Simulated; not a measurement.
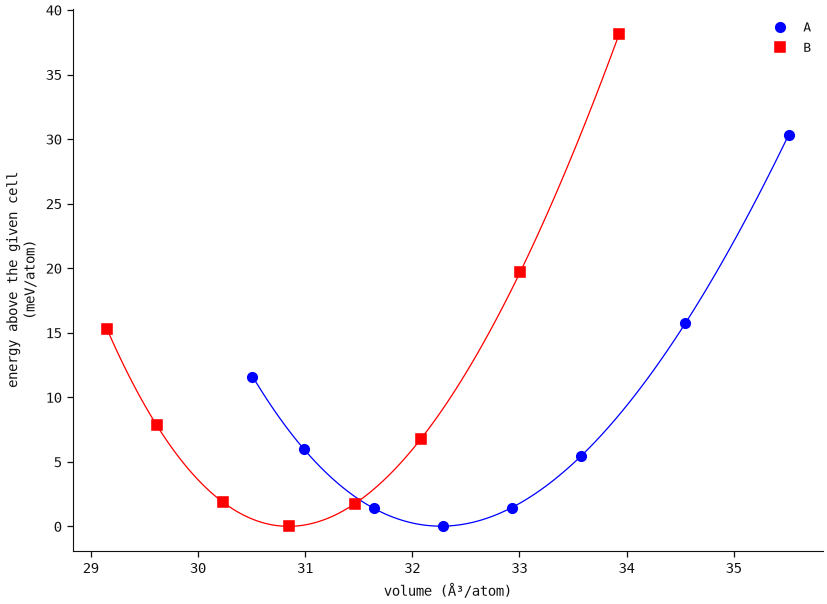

The figure compares two calculations of the energy against volume, each curve from its own zero. The first is for LaPb₃, space group Pm-3m (No. 221) (cell built by us, not taken from a database).

The cell holds 4 atoms.

Computed with an electronic-structure code: plane-wave density functional theory, PAW datasets, Gaussian smearing 0.05 eV: equation of state, the given cell scaled in volume with shape and atoms relaxed at each volume (as far as symmetry leaves them free); third-order Birch-Murnaghan fit. Level: PBE, no spin polarisation.

- PAW set: soft_2
- wave cutoff: 420 eV
- k mesh: 8×8×8

In the second, La is replaced by Sr on all its sites, which gives SrPb₃ in the same structure.

### Which of A and B is the second calculation, and what did the change do?

A. The equilibrium volume rises from 30.85 to 32.27 Å³/atom (+4.6 %) and the bulk modulus falls from 47.3 to 35.2 GPa (−26 %).

V0 and the bulk modulus come from third-order Birch–Murnaghan fits.

Run times: 16 of the runs behind this (PBE single point; inputs of 4 atoms) needed 1.8 to 16 s of wall time each (median 2.1 s), on 2 to 4 threads of Intel Xeon 6975P-C (Granite Rapids) or Intel Xeon Platinum 8488C (Sapphire Rapids). The hosts were shared with other jobs. The program was a development build.
